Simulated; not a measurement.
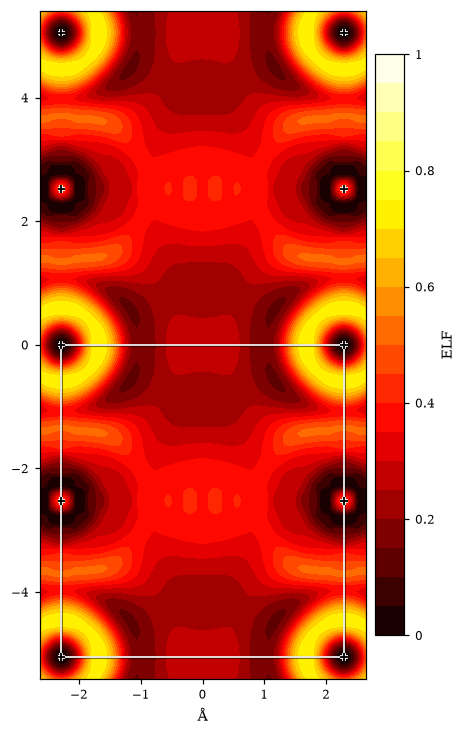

The electron localisation function on a plane through atoms (crosses mark nuclei in the plane).

All numbers below come from DFT PBE, scalar-relativistic, plane waves, PAW.

Candidates:
A. Fe$_{2}$Co$_{3}$, a = 2.53 Å, b = 2.53 Å, c = 17.60 Å, α = 90.00°, β = 90.00°, γ = 90.00°. Space group I4/mmm; a structure generated by program, which may or may not match a known phase; spin-polarised.
B. TaGa$_{3}$, a = 4.57 Å, b = 4.57 Å, c = 5.05 Å, α = 90.00°, β = 90.00°, γ = 120.00°. Space group P6/mmm; a structure generated by program, which may or may not match a known phase.
C. BaZrO$_{3}$, a = 6.10 Å, b = 6.10 Å, c = 5.06 Å, α = 90.00°, β = 90.00°, γ = 90.00°. Space group P4/mmm; a structure generated by program, which may or may not match a known phase; spin-polarised.

### Which candidate gave the map?

Candidate B: TaGa$_{3}$ on the (010) plane of the conventional cell, which holds Ta and Ga. Ta–Ga (2.53 Å): the ELF reaches about 0.50 near the midpoint.

Time and hardware: 3 timed runs behind this (inputs of 4 to 5 atoms) took 75 s to 5.9 min of wall time each, on 1 to 4 threads of Arm Neoverse V1 or Arm Neoverse V2. The hosts were shared with other jobs. The program was a development build.
